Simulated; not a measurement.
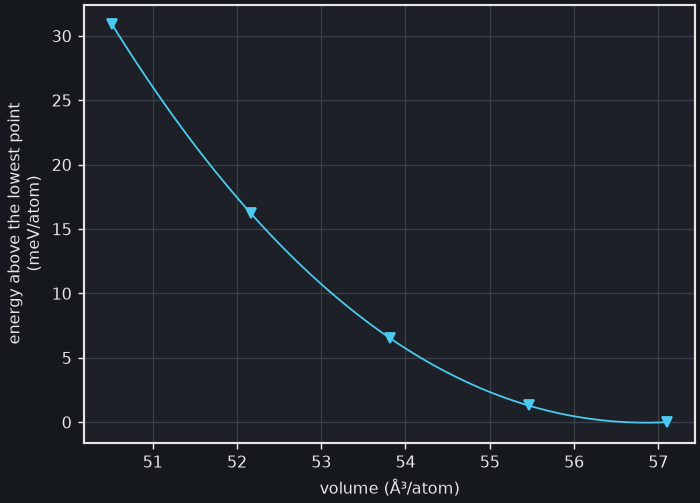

The figure shows the energy above the lowest point against volume.

Computed with a development build: equation of state of a cubic crystal from periodic Kohn-Sham density functional theory without spin, third-order Birch-Murnaghan fit to the free energies; pressure of the converged LAPW basis. Level: r2SCAN.

Q: For which of these solids was it computed?
A. SO₂, Fm-3m (No. 225)
B. F, Fd-3m (No. 227)
C. Sr, Fm-3m (No. 225)

A: C, Sr: energy above the lowest point from 0.0 meV/atom to 30.9 meV/atom, V0 56.86 Å³/atom, B0 12 GPa. The others give: F, energy above the lowest point from 0.0 meV/atom to 15.1 meV/atom, V0 13.75 Å³/atom, B0 46 GPa; SO₂, energy above the lowest point from 0.0 meV/atom to 20.9 meV/atom, V0 9.675 Å³/atom, B0 181 GPa.

For F, limits of the calculation: cubic model structure, not the ambient form; no spin polarisation, a magnetic state may lie lower.

For SO₂, limits of the calculation: cubic model structure, not the ambient form.
